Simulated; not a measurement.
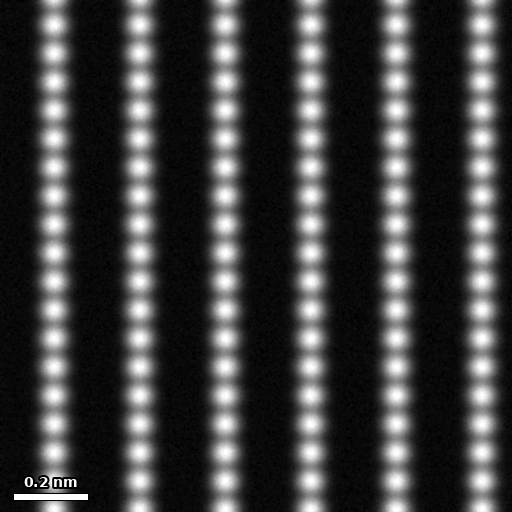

HAADF-like image of In (Fd-3m, No. 227). The image is simulated as a sum over atoms of Z^1.7, blurred by a 0.50 Å probe (no channelling). The display is stretched by a gamma of 0.65; percentages refer to the linear signal. Shot noise was added. Structure: coordinates from a relaxation with the program, DFT r2SCAN, scalar-relativistic, plane waves, PAW; the starting structure was generated, so it need not be a known form of this composition.

```xyz
8
Lattice="6.6161 0.0000 0.0000 0.0000 6.6161 0.0000 0.0000 0.0000 6.6161" Properties=species:S:1:pos:R:3 pbc="T T T"
In    0.0000    0.0000    3.3080
In    1.6540    4.9621    1.6540
In    0.0000    3.3080    0.0000
In    1.6540    1.6540    4.9621
In    3.3080    0.0000    0.0000
In    4.9621    4.9621    4.9621
In    3.3080    3.3080    3.3080
In    4.9621    1.6540    1.6540
```

Which beam direction gives this image, [110], [211], [221] or [111]? (Directions equivalent by symmetry count as one.)

Answer. [221]. The projected cells are 4.05 × 4.05 Å, 109° for [110]; 2.34 × 3.82 Å, 90° for [211]; 0.78 × 2.34 Å, 90° for [221]; 2.70 × 2.70 Å, 120° for [111], and the image repeats as the [221] one does.

The r2SCAN cell relaxation behind this (2 atoms in its input) took 57 s on one thread (processor not recorded). The program was a development build.
